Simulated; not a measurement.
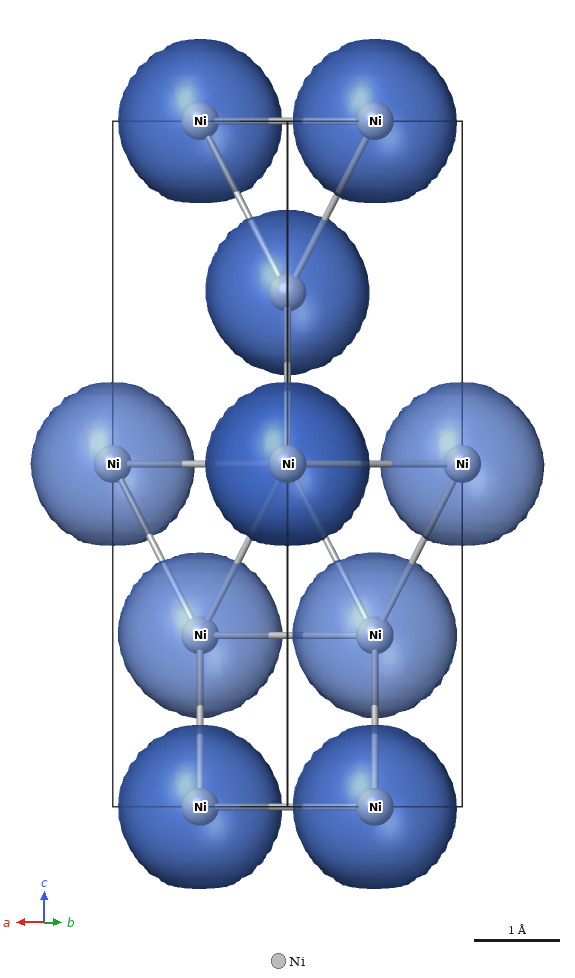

Ni. Isosurface of the valence charge density (pseudo) at 0.5 e/Å³ (blue), seen along [110]. Sticks mark near contacts.

Space group Fddd (the run itself found C2/c); set up as Ni, beta-Sn type; a generated structure, not necessarily the stable one; changed on purpose from its base cell (volume × 0.96); computed pressure about 10 GPa in this cell; computed without spin polarisation.

Level of theory: DFT, PBEsol, plane waves (420 eV) with PAW, scalar-relativistic.

In a PAW calculation such maps are meaningful between the atoms, not at the nuclei.

Which contacts does the surface bridge?

At this value the density breaks into separate islands; it holds about 90 % of the electrons treated as valence (semicore included). It bridges none of the near contacts. It is pinched off along the shortest Ni–Ni (2.36 Å) and Ni–Ni (2.42 Å) contacts. On the grid the lowest density along these lines, outside the cores, is 0.41 e/Å³ (Ni–Ni, 2.36 Å) and 0.39 e/Å³ (Ni–Ni, 2.42 Å).

Timing: the PBEsol equation of state behind this (2 atoms in its input) took 19 s on 2 threads of Intel Xeon Platinum 8375C (Ice Lake). The host was shared with other jobs. The program was a development build.
